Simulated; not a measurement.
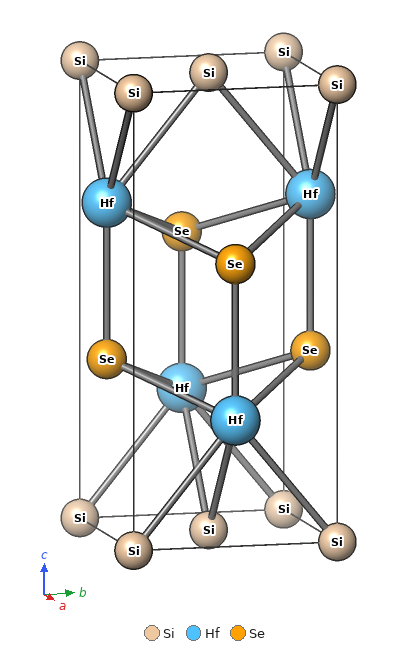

Structure drawing (ball-and-stick), viewed slightly off an axis. Lines trace the edges of the simulation cell.

```yaml
crystal:
  lattice:
    - [3.66275, 0.00000, 0.00000]
    - [0.00000, 3.66275, 0.00000]
    - [0.00000, 0.00000, 8.05603]
  atoms:
    - { symbol: Si, position: [0.00000, 0.00000, 0.00000] }
    - { symbol: Si, position: [0.50000, 0.50000, 0.00000] }
    - { symbol: Hf, position: [0.00000, 0.50000, 0.27500] }
    - { symbol: Hf, position: [0.50000, 0.00000, 0.72500] }
    - { symbol: Se, position: [0.00000, 0.50000, 0.61700] }
    - { symbol: Se, position: [0.50000, 0.00000, 0.38300] }
```

All computed values are from DFT, PAW plane waves, PBEsol. Settings: a cutoff energy of 420 eV, the zone sampled with 9×9×4 points, Fermi-Dirac smearing of 0.1 eV, no spin polarisation.

What charge does Bader's analysis assign to each element?

Hf +1.61 e; Si -0.56 e; Se -1.05 e.

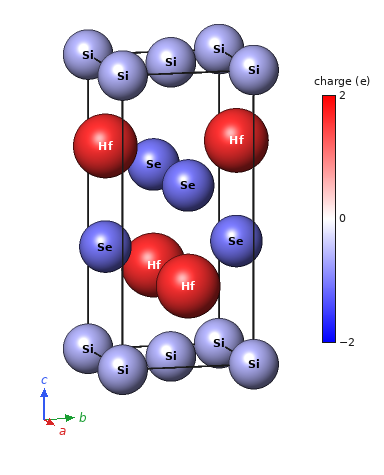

The atoms coloured by those charges.

The model is a generated cell, made by putting these elements into a known structure type (the compound may or may not exist in this form); its atoms and cell weren't optimised. A calculation with the program used it as input.

At this level of theory the cell isn't at rest (force components up to 2.0 eV/Å), so its distances can differ from those at equilibrium, the more so the softer the solid.

Run time: the run behind this (6 atoms in its input) took 95 s of wall time on one thread (processor not recorded). The program was a development build.
